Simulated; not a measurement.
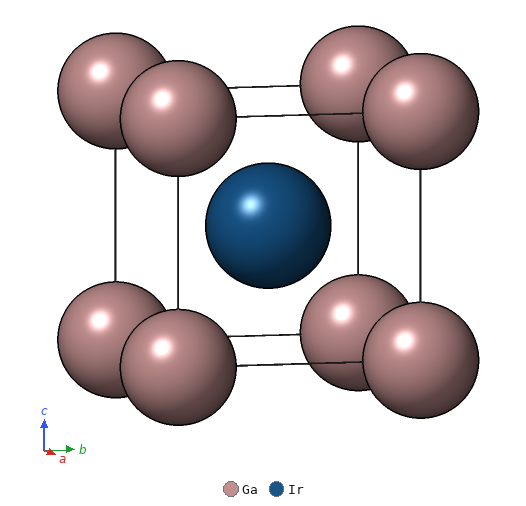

The figure gives a spheres-only picture of the atoms, viewed slightly off an axis. The simulation cell is outlined; an atom on or near a face, edge or corner is repeated at each equivalent position.

```yaml
crystal:
  lattice:
    - [3.05695, 0.00000, 0.00000]
    - [0.00000, 3.05695, 0.00000]
    - [0.00000, 0.00000, 3.05695]
  atoms:
    - { symbol: Ga, position: [0.00000, 0.00000, 0.00000] }
    - { symbol: Ir, position: [0.50000, 0.50000, 0.50000] }
```

Level of theory and settings: DFT PBE, scalar-relativistic, plane waves, PAW, a kinetic-energy cutoff of 420 eV, an 18×18×18 grid in reciprocal space, Gaussian smearing of 0.1 eV, no spin polarisation.

**What are the atomic charges by Bader's partition?**

Ga +0.80 e; Ir -0.80 e.

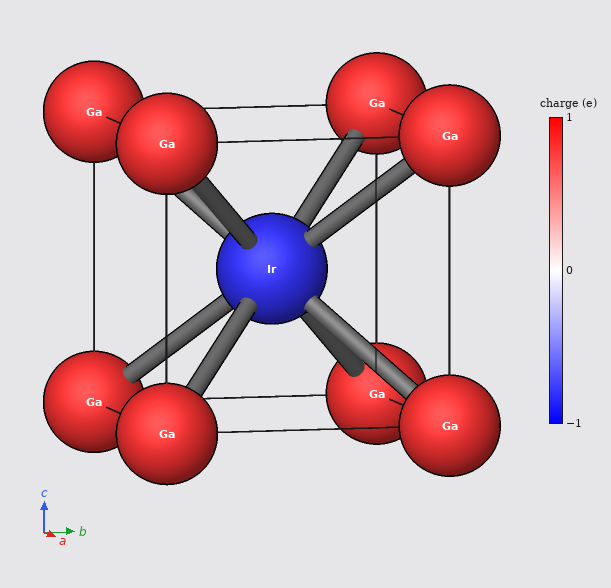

The atoms coloured by those charges.

The structure comes from a structure as deposited in the Crystallography Open Database. Earlier steps of the study may have refined or changed the cell and positions. A calculation with the program used it as input.

Run time: the PBE single point behind this (2 atoms in its input) took 23 s (wall time) on one thread of Arm Neoverse V2, with a peak memory of 0.4 GiB. The command was `dft run input.yaml --threads 1 --pin off --max-ram 2560MiB --backend cpu --events-out ev --progress --plain --runs-dir out`. The host was shared with other jobs. The program was a development build.
